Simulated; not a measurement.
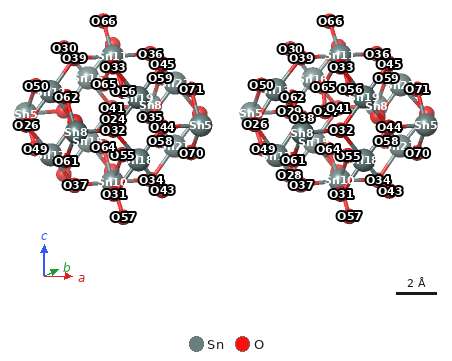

Two geometries of a defect cell of composition Sn23O49 (cell charge −1), drawn at one scale. One is the start of a relaxation, the other its converged end. Style: ball-and-stick. Shown: the atoms within 5.0 Å of the atom that moves most (axes of the cell of the calculation (origin shifted)), slightly off an axis.

Method: DFT, PBEsol, PAW, plane waves. Set-up: plane-wave cutoff 420 eV; k-point mesh 1 × 1 × 1; mesh shifted by (0.25, 0.25, 0.25); collinear spin; atoms relaxed in a fixed cell; force threshold 0.03 eV/Å; at most 80 steps.

Which of the two is the end point?

Answer. The right one is the relaxed one. The atom that moves furthest is an O atom (0.78 Å along [−2 0 1]). By element the largest moves are O 0.78 Å, Sn 0.18 Å. The cell stays as it was. Among the contacts that change: O–O 2.065 → 1.373 Å, O–O 2.030 → 1.422 Å, O–Sn 2.072 → 2.310 Å, O–Sn 2.043 → 2.277 Å. New near contacts form, among them: O–O (2.03 → 1.42 Å), O–O (2.07 → 1.37 Å). Bond angles that change, for instance: O–Sn–O 91.6° → 77.9°, Sn–O–Sn 128.6° → 139.7°, O–Sn–O 78.5° → 89.2°. After 14 geometry steps the energy has fallen by 2.657 eV per cell of the calculation. The largest force component goes from 1.4 to 0.016 eV/Å.

Limits of the set-up: the cell is charged, on a uniform background, and energies carry no finite-size correction.

Cost: the PBEsol relaxation behind this (72 atoms in its input) took 29 s of wall time on one NVIDIA GB300 GPU, with 8 threads of Arm Neoverse V2. Command: `dft run in.yaml --threads 8 --pin off --max-ram 118750MiB --runs-dir r --events-out ev --progress --plain --backend cuda --devices 0,`. The host was shared, so the time is rough. The program was a development build.
